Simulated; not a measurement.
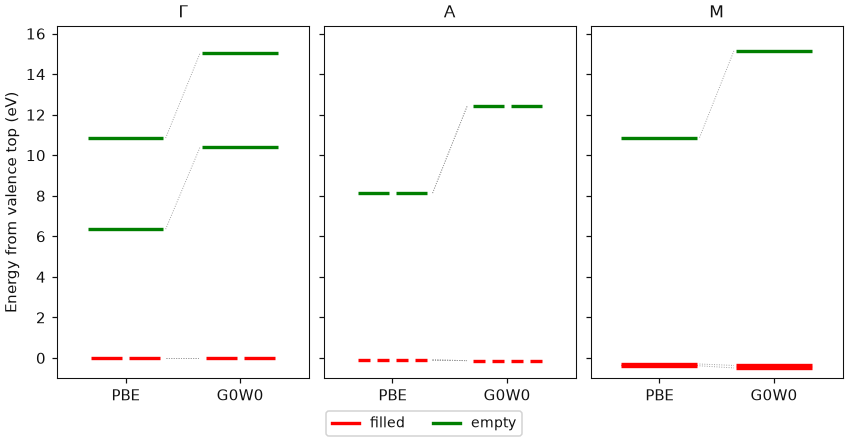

Levels at Γ, A and M in PBE and in G0W0, each set counted from its own valence top. Degenerate partners of corrected states are drawn at the same energy.

System: NiAs-type NaF, space group P6_3/mmc, 4 atoms in the cell, relaxed with r2SCAN; a = 3.178 Å, c = 5.568 Å (hexagonal axes). Starting point: PBE, built-in PAW set, no spin polarisation, no spin-orbit coupling, 6×6×2 k mesh, 420 eV cutoff, fixed occupations. Many-body step: G0W0 with empty bands 79, screening cutoff 80 eV and frequency treatment contour deformation.

By how much does the gap open?

Answer. Over the k points that were corrected, the smallest gap goes from 6.36 eV in PBE (direct at Γ) to 10.40 eV in G0W0 (direct at Γ), a change of +4.04 eV (+64 %).

What are the quasiparticle weights at the band edges?

Answer. The quasiparticle weight (renormalisation factor) lies between 0.81 and 0.90 for the top filled and first empty levels.

Is the correction a rigid shift of the empty levels?

Answer. Counted from the valence top, the lowest empty level moves by +4.04 eV at Γ, +4.28 eV at A and +4.28 eV at M; over the 14 points that were corrected the shifts run from +4.04 to +4.47 eV: a spread of 0.43 eV on a mean of 4.34 eV, so one scissor shift describes this level only roughly. The top filled level also moves against the valence top, by −0.15 eV at K.

| k point | PBE direct gap (eV) | G0W0 direct gap (eV) |
| --- | --- | --- |
| Γ | 6.36 | 10.40 |
| A | 8.24 | 12.54 |
| M | 11.17 | 15.52 |

The k mesh is coarse (spacing up to 0.56 Å⁻¹), so the values aren't converged. The usual form of NaF is rocksalt. Bands, cutoffs and mesh are finite, so these values aren't at the basis limit.

Run time: the run behind this (4 atoms in its input) needed 15 s (wall time) on 2 threads of Arm Neoverse V1, with a peak memory of 0.3 GiB. The command was `dft run input.yaml --threads 2 --pin off --max-ram 3686MiB --backend cpu --events-out ev --progress --plain --runs-dir out`. The host was shared, so the time is rough. The program was a development build.
